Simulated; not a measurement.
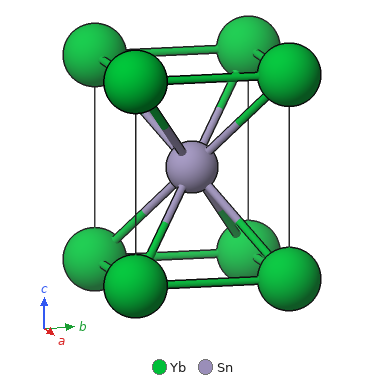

System: YbSn, space group P4/mmm (No. 123) (cell built by us, not taken from a database). The picture shows the conventional cell.

Structure:
```
Yb Sn
1.0
     3.45899    0.00000    0.00000
     0.00000    3.45899    0.00000
     0.00000    0.00000    4.51558
Yb Sn
1 1
Direct
  0.00000 0.00000 0.00000
  0.50000 0.50000 0.50000
```

Method: plane-wave density functional theory, PAW datasets, Gaussian smearing 0.05 eV: equation of state, the given zero-pressure cell scaled in volume with shape and atoms relaxed (as far as symmetry leaves them free). Level: rPW86-PBE with rVV10, no spin polarisation. The state reached is without moments.

```json
{"setting": "exact exchange fraction", "value": "0"}
{"setting": "fraction rule", "value": "fixed"}
{"setting": "exchange screening", "value": "0 1/Å"}
{"setting": "wave cutoff", "value": "420 eV"}
{"setting": "k mesh", "value": "8×8×6"}
```

V(given) is 27.01 Å³/atom.

Describe the result: the energy above the given cell against V/V(given). The V/V(given) takes the values 0.96, 0.98, 1.00, 1.02, 1.04.

The energy above the given cell is 6.93 meV/atom at V/V(given) 0.96 and 6.03 meV/atom at 1.04; the lowest computed point is at V/V(given) 1.00 (0.00 meV/atom). The bulk modulus is 47.8 GPa. The bulk modulus pressure slope is 4.27. The gap on the k mesh is 0 eV.

```
V/V(given)  energy above the given cell (meV/atom)
      0.96                                    6.93
      0.98                                    1.68
      1.00                                    0.00
      1.02                                    1.57
      1.04                                    6.03
```

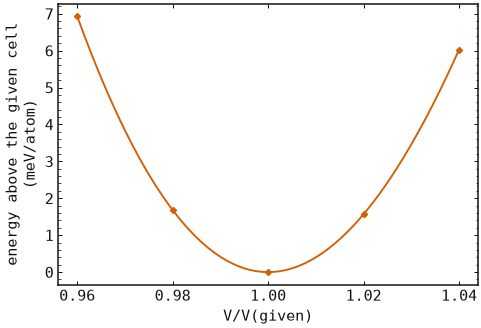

Note: no spin-orbit coupling, which matters for these elements.

Timing: 5 of the runs behind this (inputs of 2 atoms) took 4 to 5.2 s of wall time each (median 4.5 s), on 4 threads of Arm Neoverse V1. Launch command: `dft run input.yaml --threads 4 --pin off --max-ram 6144MiB --backend cpu --events-out ev --progress --plain --runs-dir out`. The hosts were shared with other jobs. The program was a development build.
